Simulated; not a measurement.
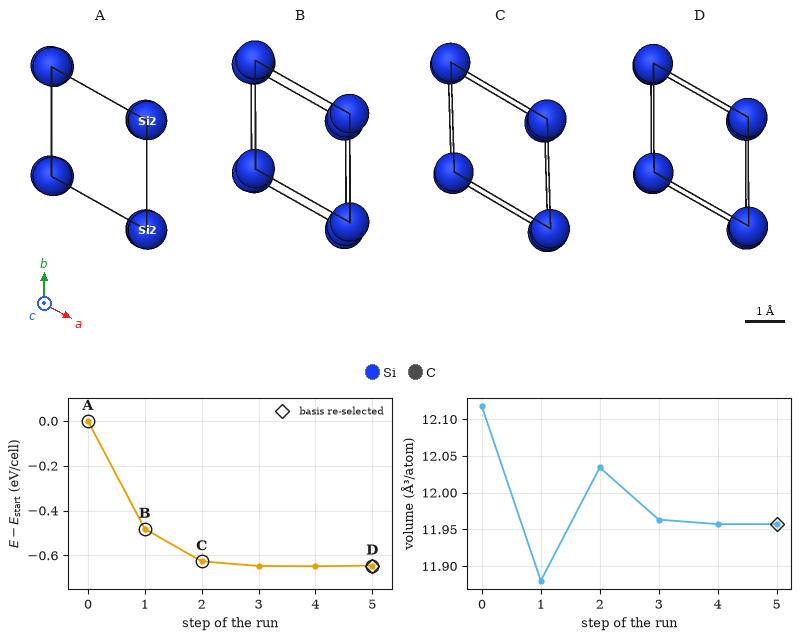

Frames of a relaxation of a crystal of Si$_{2}$C$_{3}$ (a generated structure, set up in P1) (coarse preliminary run), marked on the history of the run. Style: ball-and-stick. Shown: the cell of the calculation, along the c axis.

Computed with an electronic-structure code, DFT PBE, scalar-relativistic, plane waves, PAW.

The input:
```yaml
crystal:
  lattice:
    - [2.8283351829, 0.0137677375, -0.0003945125]
    - [-1.4022443811, 2.45848502, -0.018317474]
    - [-0.002452067, -0.1328795893, 17.3793464737]
  atoms:
    - { symbol: Si, position: [1.0290848438, 1.0147999327, 0.4240202674] }
    - { symbol: Si, position: [1.0077921907, 0.0042508138, 0.9258218157] }
    - { symbol: Si, position: [-0.019725694, -0.001137556, 0.0758305168] }
    - { symbol: Si, position: [-0.0133640186, 0.0046650875, 0.5713336351] }
    - { symbol: C, position: [0.0067098018, 0.0077394128, 0.1751689401] }
    - { symbol: C, position: [-0.0048550572, 0.009845114, 0.674372367] }
    - { symbol: C, position: [1.0076986831, 0.9910855749, 0.2539175716] }
    - { symbol: C, position: [0.9679554139, 0.9929862644, 0.7507422192] }
    - { symbol: C, position: [0.9936807155, 1.0023698925, 0.3238623968] }
    - { symbol: C, position: [1.025023121, 0.9733954635, 0.8249302701] }
basis:
  ecutwfc: 420
kpoints:
  mp_grid: { grid: [12, 12, 2] }
hamiltonian:
  xc: pbe
scf:
  occupations: { method: gaussian, width: 0.2 }
  lower_state_search: "off"
output:
  forces: true
  stress: true
  eigenvalues: true
relax:
  adjacent_minimum: "off"
  f_tol: 0.025
  max_steps: 60
  cell: { stress_tol: 0.25 }
```

Launched with:
```bash
dft run input.yaml --threads 1 --pin off --max-ram 2560MiB --backend cpu --events-out ev --progress --plain --runs-dir out
```

Describe the path.

Answer. C10 moves most relative to the cell: 0.13 Å roughly along [−1 1 0]. Largest moves by element: C 0.13 Å, Si 0.08 Å. Cell: a 2.828 → 2.814 Å (−0.5 %), b 2.830 → 2.812 Å (−0.6 %), c 17.380 → 17.449 Å (+0.4 %), α 90.7° → 90.0°, γ 119.4° → 120.0°. Volume −1.3 %. Near-neighbour distances that change, for instance: C5–C7 1.370 → 1.276 Å, Si3–C5 1.727 → 1.806 Å, Si1–C9 1.742 → 1.806 Å, C7–C9 1.217 → 1.276 Å. Among the angles between lasting bonds that change: Si2–C10–C8 167.8° → 180.0°, C6–C8–C10 169.4° → 180.0°, Si1–C9–C7 174.7° → 180.0°. The space group (tolerance 0.01 Å) goes from P1 (No. 1) to P6/mmm (No. 191). Over 4 accepted moves (5 points after the start) the energy falls by 0.645 eV per cell of the calculation. The largest force component goes from 7.5 to 0.0054 eV/Å. Pressure: −0.56 GPa at the start and −0.03 GPa at the end. At 1 point the geometry stayed and the basis and grid were re-selected for the new cell (energy shift of 2.7 meV per cell of the calculation at most each time). Energy changes below include the shifts from bases selected anew. From step 0 to 1: C10 moves most (0.11 Å), volume −2.0 %, energy −0.481 eV per cell of the calculation. From step 1 to 2: C10 moves most (0.13 Å), volume +1.3 %, energy −0.145 eV per cell of the calculation. From step 2 to 5: C6 moves most (0.02 Å), volume −0.6 %, energy −19.2 meV per cell of the calculation.

Timing: the PBE cell relaxation behind this (10 atoms in its input) needed 5.9 min (wall time) on one thread of Intel Xeon at 2.7 GHz, with a peak memory of 0.71 GiB. The host was shared with other jobs. The program was a development build.
